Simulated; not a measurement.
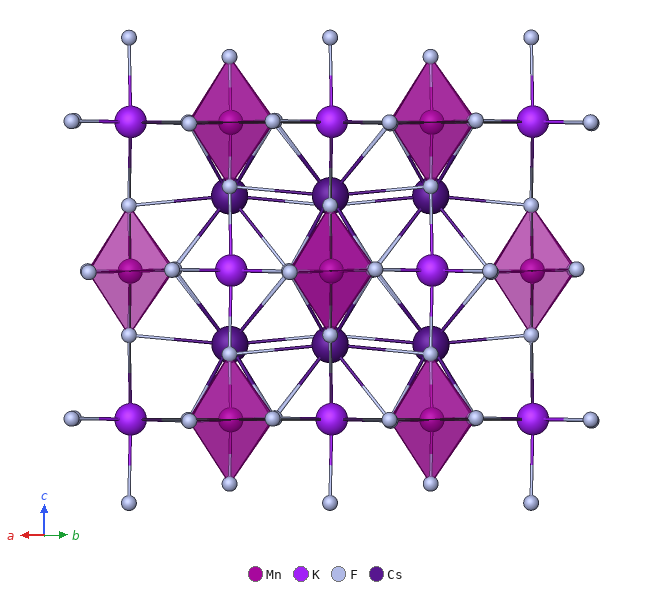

This polyhedral model is shown along [110]. The wireframe shows the drawn cell (a repeat of the simulation cell). Some neighbours outside the box are added.

Unit-cell dimensions: a = 8.41 Å, b = 8.46 Å, c = 8.88 Å, α = 90.06°, β = 90.10°, γ = 90.83°.

Connected in the drawing: Cs–F up to 3.78 Å, F–K up to 3.11 Å, F–Mn up to 2.27 Å (cut-off distances).

The composition is Cs2KMnF6.

Q: Which atoms are bonded to K?

A: Each K has six F in an octahedral arrangement at about 2.4 to 2.5 Å.

Q: What is F bonded to?

A: Each F has four Cs, one Mn and one K in a distorted octahedral arrangement (about 2.9 to 3.2 Å to Cs, 1.8 to 2.0 Å to Mn, 2.4 to 2.5 Å to K).

Q: How far does the bonding extend?

A: With all bonds counted the structure is a three-dimensional framework. Leaving out the bonds to Cs and K, what remains is separate MnF6 groups.

Q: What structure would it have without the distortion?

A: It is a distorted form of a face-centred cubic structure, space group Fm-3m (No. 225) within 0.45 Å: double perovskite (elpasolite, K₂NaAlF₆ type).

Q: Describe the polyhedral units and how they are joined.

A: The polyhedra are MnF6 octahedra; they share no atoms with one another.

About the cell: it is a known structure type with the cell strained and the atoms shaken on purpose, and it is unrelaxed. An electronic-structure calculation with the program was run on it.

At this level of theory the cell isn't at rest (compressed, at 8 GPa and force components up to 1.4 eV/Å), so its distances can differ from those at equilibrium, the more so the softer the solid.

The run behind this (10 atoms in its input) took 22 s on 2 threads (processor not recorded). The program was a development build.
